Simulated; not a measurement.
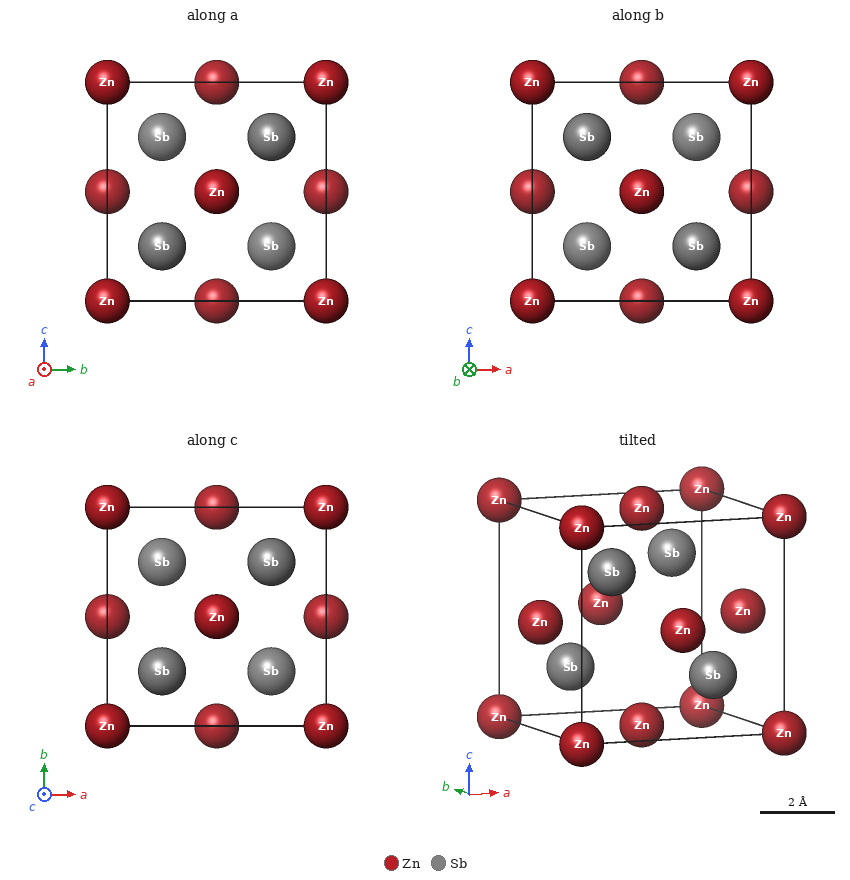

Spheres-only drawing of the structure, looking along the a axis, along the b axis, along the c axis and slightly off an axis. Lines trace the edges of the conventional unit cell.

Lattice parameters: a = 5.9258 Å, b = 5.9258 Å, c = 5.9258 Å, α = 90.000°, β = 90.000°, γ = 90.000°.

Put the structure into a CIF with its space group and independent sites.

Answer.
```cif
data_structure
_symmetry_space_group_name_H-M 'F -4 3 m'
_symmetry_Int_Tables_number 216
_cell_length_a 5.9258
_cell_length_b 5.9258
_cell_length_c 5.9258
_cell_angle_alpha 90.000
_cell_angle_beta 90.000
_cell_angle_gamma 90.000
_cell_volume 208.08
loop_
_atom_site_label
_atom_site_type_symbol
_atom_site_symmetry_multiplicity
_atom_site_Wyckoff_symbol
_atom_site_fract_x
_atom_site_fract_y
_atom_site_fract_z
_atom_site_occupancy
Zn1 Zn 4 a 0.0000 0.0000 0.0000 1
Sb1 Sb 4 d 0.2500 0.2500 0.7500 1
```

The picture shows a generated cell, made by putting these elements into a known structure type (the compound may or may not exist in this form); the geometry isn't optimised. It was run through an electronic-structure code as a DFT input.

At this level of theory the cell isn't at rest (compressed, at 5 GPa), so its distances can differ from those at equilibrium, the more so the softer the solid.

Run time: the run behind this (2 atoms in its input) needed 22 s of wall time on one thread (processor not recorded). The program was a development build.
